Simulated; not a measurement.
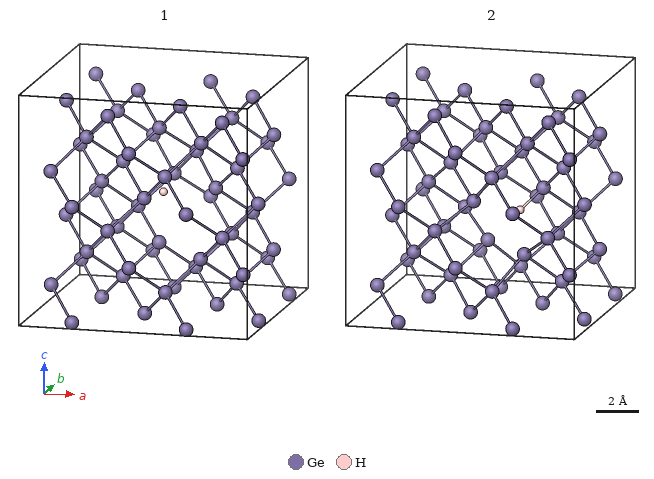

Two geometries of a defect cell of composition Ge63H, drawn at one scale. One is the start of a relaxation, the other its converged end. Style: ball-and-stick. Shown: the cell of the calculation (origin shifted), slightly off an axis.

These are results of an electronic-structure code, DFT, PBEsol, PAW, plane waves, not measurements. Settings: plane-wave cutoff 420 eV; k-point mesh 1 × 1 × 1; mesh shifted by (0.25, 0.25, 0.25); collinear spin; atoms relaxed in a fixed cell; force threshold 0.03 eV/Å; at most 80 steps.

Q: Which one is relaxed?

A: Structure 2 is the relaxed one. The H atom moves most: 1.87 Å along [3 −1 −1]. Largest moves by element: H 1.87 Å, Ge 0.32 Å. The lattice vectors keep their values. Some distances before and after: Ge–H 2.570 → 1.579 Å, Ge–Ge 2.399 → 2.497 Å, Ge–Ge 2.444 → 2.519 Å, Ge–Ge 2.386 → 2.462 Å. New near contacts form, among them: Ge–H (2.57 → 1.58 Å). Bond angles that change, for instance: Ge–Ge–Ge 109.3° → 118.7°, Ge–Ge–Ge 108.8° → 117.2°, Ge–Ge–Ge 109.4° → 117.6°. After 12 geometry steps the energy has fallen by 2.674 eV per cell of the calculation. The largest force component goes from 0.92 to 0.025 eV/Å. Cost: 36 s on 1 × NVIDIA GB300 Max-Q with 8 threads of Arm Neoverse-V2, peak memory 2.3 GiB.
